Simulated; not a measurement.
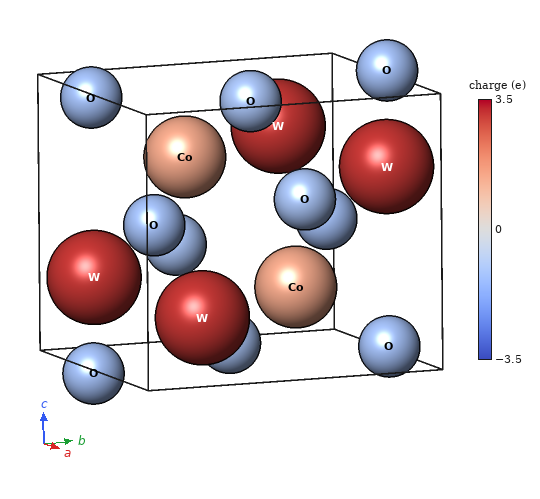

The crystal in a spheres-only representation, seen slightly off an axis. Atoms at the boundary of the simulation cell (the box) are drawn once for each face, edge or corner they touch. The atoms of this CoWO4 cell are coloured by their Bader charge.

Computational set-up: unnamed code, DFT, PAW plane waves, PBE+U, cutoff 420 eV, a 4×3×4 k-point grid, Gaussian smearing of 0.014 eV, U_eff = 2.14 eV on Co d, U_eff = 3.67 eV on W d, collinear spins. The state is ferromagnetic. The pressure of the cell is 21 GPa.

What charges do the elements carry?

Most positive: W; most negative: O. Charges: about Co +1.4 e; W +3.1 e; O -1.2 to -1.1 e. The transfer is large, as in an ionic solid.

Provenance: a generated cell, made by putting these elements into a known structure type (the compound may or may not exist in this form); not relaxed. The program was used for an electronic-structure calculation on it.

At this level of theory the cell isn't at rest (compressed, at 21 GPa and force components up to 3.7 eV/Å), so its distances can differ from those at equilibrium, the more so the softer the solid, and its magnetic state may change on relaxation.

Cost: the run behind this (12 atoms in its input) took 2.4 min of wall time on 2 threads of Arm Neoverse V1, with a peak memory of 0.71 GiB. Command: `dft run input.yaml --threads 2 --pin off --max-ram 5120MiB --backend cpu --events-out ev --progress --plain --runs-dir out`. The host was shared with other jobs. The program was a development build.
